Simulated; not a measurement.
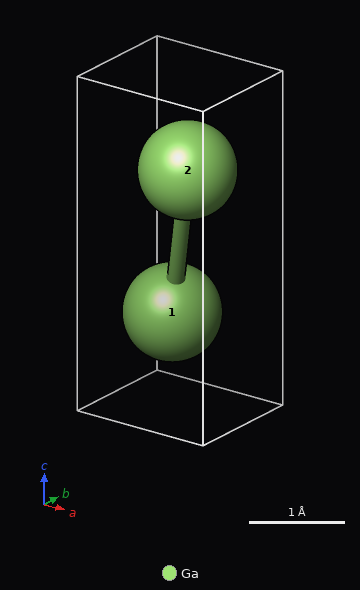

**Figure 1.** The input geometry (ball-and-stick view of the cell of the calculation, seen at an oblique angle; atoms are numbered from 1 in the order of the input). An atom can appear more than once, as a periodic image. Near neighbours in the periodic cell (some may lie outside the picture): Ga has 12 Ga at 2.18 to 2.20 Å.

Band-structure calculation, with input and output: Ga

The run: band-structure calculation of Ga (P6₃/mmc, 2 atoms in the cell). Method and program: DFT, LDA, PAW with the program's default frozen-core files, scalar-relativistic, no spin polarisation.

It belongs to a series of runs on one base structure; here: volume scaled by 0.43, PAW files. Figures and captions count atoms from 1; the log counts them from 0 in places.

## Output
```
Engine: dft, x86_64-unknown-linux-gnu
Pseudopotentials: kind: paw
Pseudopotential: Ga, paw, valence charge 13, recommended cutoff 420 eV (normal), Ga.paw
Functional definition: SPW92
  exchange = slater_x
  correlation = pw_c
Crystal: 2 atoms, lattice volume = 14.786 Å³
Basis set: ecut = 420 eV, 301 PW (Γ)
Bands: 17, of which v1, the nominal top of the filled ones, is band 13 counted from 1 (12 counted from 0)
Symmetry: 24 space group operations
Space group: P63/mmc (ITA 194), of the structure as read, at distance tolerance 2.5e-5 Å
k-points: 150 of 2304
Non-local potential: Ga, projectors of the file, l = 0: 2, l = 1: 2, l = 2: 3, l = 3: 1
PAW form: soft (Blöchl's): semilocal exchange-correlation on the pseudo side does not see the compensation charge
PAW frozen core: Ga, regenerated for the run's functional, and the local potential with it (the file was generated under x = pbe(κ = 0.804, μ = 0.2195149727645171), c = pbe(β = 0.06672455060314922))
PAW one-centre angular grid: Ga, 590 points (default); XC on 64 Gauss nodes
Initial density: superposition of atomic densities (neutral atoms: chi_scale 0, normalization atom), corrected by the library's trained network
Initial wavefunctions: pseudopotential atomic-orbital guess
Functional: x = slater, c = lda
SCF iter   1: F=—  HF=-7402.577528 eV  |F-HF|=—  |Δ(HF+E_count)|=         —  Δρ=3.15e-2  dr2=3.69e-2  ethr=1.77e-3  ⟨swp⟩=6.7  Hψ=14407  notcnv=0
preconditioner: auto → none  [metal: Δε(μ)=0.054 eV  Ē_g=24.530 eV  σ=0.050 eV  W_gap=0.25  n_scr=2 (ndim 8)  ℏωp=49.2 eV  f_vac=0.000  D(μ)=0.41/eV (n_scr^D=2)  sad-step TF]
SCF iter   2: F=—  HF=-7402.572868 eV  |F-HF|=—  |Δ(HF+E_count)|=   4.66e-3  Δρ=1.82e-2  dr2=1.31e-2  ethr=1.42e-4  ⟨swp⟩=2.5  Hψ=4347  notcnv=0  defer=14
SCF iter   3: F=—  HF=-7402.569287 eV  |F-HF|=—  |Δ(HF+E_count)|=   3.58e-3  Δρ=6.22e-4  dr2=2.06e-5  ethr=5.04e-5  ⟨swp⟩=2.1  Hψ=3221  notcnv=0  defer=13
SCF iter   4: F=—  HF=-7402.569330 eV  |F-HF|=—  |Δ(HF+E_count)|=   4.30e-5  Δρ=6.30e-5  dr2=1.80e-7  ethr=7.91e-8  ⟨swp⟩=2.6  Hψ=5050  notcnv=0  defer=13
SCF iter   5: F=—  HF=-7402.569329 eV  |F-HF|=—  |Δ(HF+E_count)|=   1.08e-6  Δρ=8.94e-5  dr2=5.43e-7  ethr=6.93e-10  ⟨swp⟩=3.4  Hψ=6333  notcnv=0  defer=13
SCF iter   6: F=—  HF=-7402.569329 eV  |F-HF|=—  |Δ(HF+E_count)|=   1.10e-7  Δρ=8.82e-6  dr2=3.13e-9  ethr=3.85e-10  ⟨swp⟩=6.9  Hψ=15671  notcnv=0
SCF iter   7: F=-7402.569329 eV  HF=-7402.569329 eV  |F-HF|=1.17e-10  |Δ(HF+E_count)|=   3.74e-8  Δρ=1.37e-6  dr2=1.12e-10  ethr=1.20e-11  ⟨swp⟩=5.0  Hψ=10227  notcnv=0
SCF 1 converged in 7 iterations: F = -7402.569329 eV  dr2 = 1.12e-10
  greatest PAW one-centre occupation: 0.996 electrons in one spin orbital (limit 2), on the Ga atom at site 1 (counted from 0), in its partial waves of l = 2
```

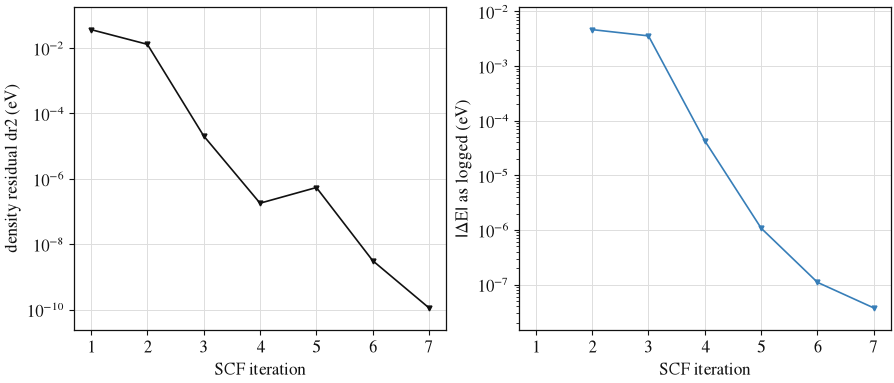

**Figure 2.** Convergence of the self-consistent field: density residual dr2 and size of the energy change against the SCF iteration. The residual comes down, with one marked jump up, by a factor of about 3, at step 5.

```
NSCF: frozen V_eff on 65 k-points
SCF converged after 7 iterations
Free energy (F): -7402.569329 eV
Harris-Foulkes:  -7402.569329 eV  (|F-HF|=1.17e-10)
Internal energy: -7402.565787 eV  (E = F + TS)
E sigma→0 (E₀):  -7402.567558 eV
Entropy (-TS):   -0.003542 eV (-1.771 meV/atom)
Fermi energy:    30.525025 eV
--- Per-component energies (eV) ---
  E_band       = 364.493207
  E_kinetic    = 271.023063
  E_local      = -2091.359542  (includes V_loc(G=0)·N_el)
  E_nonlocal   = 857.050274
  E_hartree    = 1138.601375
  E_xc         = -159.459984
  E_vxc        = -144.436732  (∫ρ·V_xc dr)
  E_paw        = -3814.067465  (= ΣΔE_a)
  E_vpaw       = -804.986017  (= ΣTr[D̂ρ^β])
  E_aug_tail   = -0.000204  (compensation charges beyond the density's cutoff)
  E_ewald      = -3607.810264
  E_core_change = 3.456960  (= ΣΔE_core)
  E_smearing   = -0.003542  (= −TS)
  E_closure    = 0.000000  (closes the sum)
  Σ components = -7402.569329   (vs F -7402.569329, Δ=0.00e0)
--- Forces (eV/Å), atoms counted from 1 ---
  atom   1  Ga     0.00000000    -0.00000000     0.00000000
  atom   2  Ga    -0.00000000     0.00000000     0.00000000
  max |Σ_I F_I| component: 4.63e-18 eV/Å
--- Stress (GPa, compression-positive) ---
      411.498139       0.000000       0.000000
        0.000000     411.498139       0.000000
        0.000000       0.000000     412.180876
  P = ⅓ Tr σ = 411.7257 GPa (4117.257 kbar)
--- Band table (eV; the first three rows and the last of 150) ---
  k-point 0: bands = ["7.8431", "9.7537", "11.3393", "11.4787", "11.4787", "11.7001", "11.7001", "12.1024", "12.1024", "13.0081", "13.0081", "18.8672", "24.2956", "48.9833", "50.2436", "50.2436", "51.8545"]
  k-point 1: bands = ["7.9926", "9.7789", "11.3221", "11.4559", "11.4559", "11.6771", "11.6771", "12.1597", "12.1597", "12.9978", "12.9978", "17.8504", "25.5647", "49.0111", "49.6114", "50.4028", "50.4028"]
  k-point 2: bands = ["8.4255", "9.8460", "11.2881", "11.4155", "11.4155", "11.6161", "11.6161", "12.2992", "12.2992", "12.9624", "12.9624", "15.9923", "28.1816", "45.8677", "49.1124", "50.8729", "50.8729"]
  k-point 149: bands = ["10.5743", "10.5990", "10.9561", "11.0677", "11.5230", "11.5926", "12.0960", "12.1851", "13.0347", "13.0769", "24.1620", "24.8495", "27.0727", "28.0011", "30.1874", "30.4739", "45.7481"]
--- Löwdin populations: 2 sites ---
  site symbol       q [e]
     0     Ga     12.9497
     1     Ga     12.9497
  spilling = 0.003866 (of n_electrons = 26.000000)
```

## File dos.tsv
```
# E-E_F[eV]	g_bin_mean(E)[states/eV]	N(E)
# format = dft-dos/2
# fermi_ev = 30.525025
# fermi_mp_grid = 16 16 9
# fermi_mp_shift = 0 0 0
# tetrahedron_fermi_ev = 30.533474
# g_bin_mean(E): the states in a bin one row spacing wide, centred on E, divided by that spacing. States that the method places at a single energy (under output.dos.method: tetrahedron, those of a tetrahedron whose four corners have one energy) are counted whole in the row whose bin holds that energy (on the edge of two bins, in the lower row). The sum of g_bin_mean over a run of rows, times the row spacing, is the number of states from half a spacing under the first of them to half a spacing over the last (a plain sum, not the trapezoid rule).
-14.000000	2.639926e-1	2.122916e1
-13.800000	2.673318e-1	2.128225e1
-13.600000	2.718372e-1	2.133616e1
-13.400000	2.767593e-1	2.139101e1
-13.200000	2.821281e-1	2.144689e1
-13.000000	2.878522e-1	2.150387e1
-12.800000	2.935273e-1	2.156204e1
-12.600000	2.985900e-1	2.162125e1
-12.400000	3.045645e-1	2.168150e1
-12.200000	3.127232e-1	2.174319e1
-12.000000	3.227400e-1	2.180669e1
-11.800000	3.373770e-1	2.187236e1
-11.600000	3.730733e-1	2.194376e1
-11.400000	3.714381e-1	2.201881e1
-11.200000	3.568512e-1	2.209153e1
-11.000000	3.505860e-1	2.216213e1
-10.800000	3.450505e-1	2.223181e1
-10.600000	3.381551e-1	2.230005e1
-10.400000	3.566459e-1	2.236891e1
-10.200000	3.490971e-1	2.243949e1
-10.000000	3.218757e-1	2.250759e1
-9.800000	3.153246e-1	2.257079e1
-9.600000	3.190884e-1	2.263396e1
-9.400000	3.313587e-1	2.269979e1
-9.200000	3.340363e-1	2.276532e1
-9.000000	3.517103e-1	2.283418e1
-8.800000	3.614010e-1	2.290510e1
-8.600000	4.079797e-1	2.298072e1
-8.400000	3.819767e-1	2.306466e1
-8.200000	3.586003e-1	2.313526e1
-8.000000	3.398932e-1	2.320601e1
-7.800000	3.261645e-1	2.327246e1
-7.600000	3.125042e-1	2.333630e1
-7.400000	3.440193e-1	2.339789e1
-7.200000	3.255914e-1	2.347086e1
-7.000000	2.834694e-1	2.353014e1
-6.800000	2.615451e-1	2.358450e1
-6.600000	2.465341e-1	2.363517e1
-6.400000	2.358748e-1	2.368329e1
-6.200000	2.179234e-1	2.372847e1
-6.000000	2.187173e-1	2.377213e1
-5.800000	2.170183e-1	2.381576e1
-5.600000	2.179594e-1	2.385972e1
-5.400000	2.348396e-1	2.390310e1
-5.200000	2.209541e-1	2.395404e1
-5.000000	1.644896e-1	2.398884e1
-4.800000	1.529164e-1	2.402066e1
-4.600000	1.414286e-1	2.405004e1
-4.400000	1.342931e-1	2.407744e1
-4.200000	1.400580e-1	2.410429e1
-4.000000	2.301730e-1	2.413952e1
-3.800000	2.830407e-1	2.419106e1
-3.600000	3.718745e-1	2.425621e1
-3.400000	5.033851e-1	2.434627e1
-3.200000	5.212702e-1	2.444816e1
-3.000000	5.484553e-1	2.455430e1
-2.800000	5.887315e-1	2.466897e1
-2.600000	6.178600e-1	2.478964e1
-2.400000	5.727458e-1	2.491050e1
-2.200000	5.171853e-1	2.501923e1
-2.000000	4.829944e-1	2.511867e1
-1.800000	4.576085e-1	2.521274e1
-1.600000	4.340062e-1	2.530181e1
-1.400000	4.144399e-1	2.538659e1
-1.200000	3.957251e-1	2.546747e1
-1.000000	3.996631e-1	2.554574e1
-0.800000	4.188649e-1	2.562834e1
-0.600000	4.338094e-1	2.571303e1
-0.400000	4.601431e-1	2.580271e1
-0.200000	4.770106e-1	2.589617e1
0.000000	5.157109e-1	2.599567e1
0.200000	5.533804e-1	2.610172e1
0.400000	6.065315e-1	2.621823e1
0.600000	6.309914e-1	2.634242e1
0.800000	5.775288e-1	2.646641e1
1.000000	4.968779e-1	2.657275e1
1.200000	4.504245e-1	2.666666e1
1.400000	4.383304e-1	2.675450e1
1.600000	4.952571e-1	2.684727e1
1.800000	5.285287e-1	2.695040e1
2.000000	5.454003e-1	2.705692e1
2.200000	5.309778e-1	2.716659e1
2.400000	4.952243e-1	2.726888e1
2.600000	4.693065e-1	2.736507e1
2.800000	4.517559e-1	2.745715e1
3.000000	4.414349e-1	2.754572e1
3.200000	4.085186e-1	2.763127e1
3.400000	4.049744e-1	2.771222e1
3.600000	4.041133e-1	2.779329e1
3.800000	4.047612e-1	2.787410e1
4.000000	4.071033e-1	2.795511e1
4.200000	4.354509e-1	2.803798e1
4.400000	4.625952e-1	2.812888e1
4.600000	4.816940e-1	2.822369e1
4.800000	4.921953e-1	2.832051e1
5.000000	5.247766e-1	2.842210e1
5.200000	5.467193e-1	2.853049e1
5.400000	5.496027e-1	2.864006e1
5.600000	5.344207e-1	2.874795e1
5.800000	5.179112e-1	2.885629e1
6.000000	4.947902e-1	2.895385e1
6.200000	5.020509e-1	2.905440e1
6.400000	4.941716e-1	2.915410e1
6.600000	4.894453e-1	2.925217e1
6.800000	4.946543e-1	2.935045e1
7.000000	5.097551e-1	2.945058e1
7.200000	5.365203e-1	2.955465e1
7.400000	5.867471e-1	2.966657e1
7.600000	6.256771e-1	2.978912e1
7.800000	6.647508e-1	2.991652e1
8.000000	6.579388e-1	3.005100e1
```

## File populations.tsv
```
# site	symbol	l	j	q
# orbitals = lowdin
# n_electrons = 26.000000
# spilling = 0.003866
0	Ga	0_4S	-	0.876550
0	Ga	1_4P	-	2.144328
0	Ga	2_3D	-	9.928860
1	Ga	0_4S	-	0.876550
1	Ga	1_4P	-	2.144328
1	Ga	2_3D	-	9.928860
```

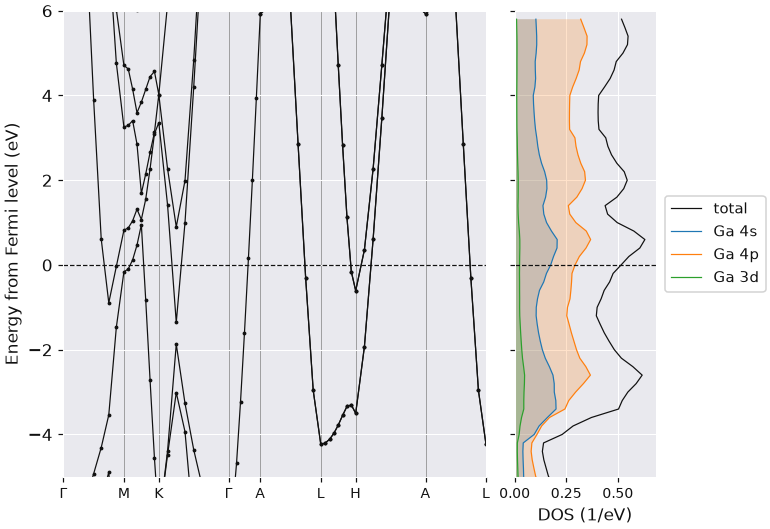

**Figure 3.** Band structure along Γ–M–K–Γ–A–L–H–A–L and density of states (projected on Löwdin-orthogonalised atomic shells), with energies from the Fermi level. Bands cross the Fermi level: a metal at this level of theory.

The run was set up as follows.

## The input
```yaml
crystal:
  lattice:
    - [2.1775026618, 0.0, 0.0]
    - [-1.0887513309, 1.8857726219, 0.0]
    - [0.0, 0.0, 3.6009052212]
  atoms:
    - { symbol: Ga, position: [0.3333333333, 0.6666666667, 0.25] }
    - { symbol: Ga, position: [0.6666666667, 0.3333333333, 0.75] }
kpoints:
  mp_grid: { grid: [16, 16, 9] }
  band_path:
    path:
      - [0.0, 0.0, 0.0]
      - [0.5, 0.0, 0.0]
      - [0.3333333333, 0.3333333333, 0.0]
      - [0.0, 0.0, 0.0]
      - [0.0, 0.0, 0.5]
      - [0.5, 0.0, 0.5]
      - [0.3333333333, 0.3333333333, 0.5]
      - [0.0, 0.0, 0.5]
      - [0.5, 0.0, 0.5]
    npoints: 8
scf:
  occupations: { method: fermi_dirac, width: 0.05 }
hamiltonian:
  xc: lda
  pseudopotentials: { kind: paw }
output:
  forces: true
  stress: true
  eigenvalues: true
  populations: true
  dos: { projected: true, de: 0.2, e_range: [-14, 8] }
```

Run as:
```bash
dft run input.yaml --threads 1 --pin off --max-ram 2048MiB --backend cpu --events-out ev --progress --plain --runs-dir out
```

## Results in brief

```json
{"quantity": "outcome", "value": "converged"}
{"quantity": "space group (tolerance 0.01 Å)", "value": "P6₃/mmc (194)"}
{"quantity": "electrons treated", "value": "26"}
{"quantity": "free energy", "value": "−7402.5693 eV"}
{"quantity": "Fermi energy", "value": "30.525 eV"}
{"quantity": "pressure", "value": "411.73 GPa"}
{"quantity": "electronic character", "value": "metal"}
{"quantity": "largest force (length of the vector)", "value": "under 0.001 eV/Å"}
{"quantity": "hardware", "value": "1 thread of Intel Xeon @ 2.50GHz (Skylake/Cascade Lake), 32 GiB of memory available, shared host"}
{"quantity": "wall time", "value": "4.8 s"}
{"quantity": "peak memory", "value": "0.38 GiB"}
```

The cell is under a pressure of 412 GPa at this level, so it is not at its equilibrium volume.
